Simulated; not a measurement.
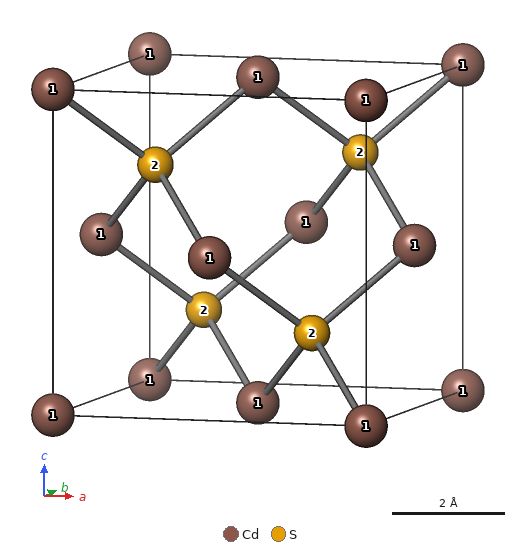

Reference structure: solid CdS (built on the zincblende type) at its r2SCAN-relaxed geometry. Style: ball-and-stick. Shown: the conventional cell (4 times the calculation's cell), slightly off an axis. Lengths and directions refer to the drawn axes.

These are results of DFT, r2SCAN, plane waves, PAW, not measurements. (plane-wave cutoff 500 eV; k-point mesh 8 × 8 × 8; occupations fixed; no spin polarisation)

Change: All lengths are scaled by +1.0 % (volume +3.0 %). The atoms were relaxed with r2SCAN under that strain, and this is a single point on that geometry.

Q: Predict the response.

A: Energy change: +4.2 meV per atom. Pressure: 0.0 GPa before, −1.7 GPa after. All forces vanish by symmetry. Some distances before and after: Cd–S 2.545 → 2.571 Å. The space group stays F-43m (No. 216).

Timing: of two timed runs behind this (r2SCAN single point; inputs of 2 atoms), the shorter needed 9.3 s of wall time and the longer 17 s, on 2 threads (processor not recorded). The program was a development build.
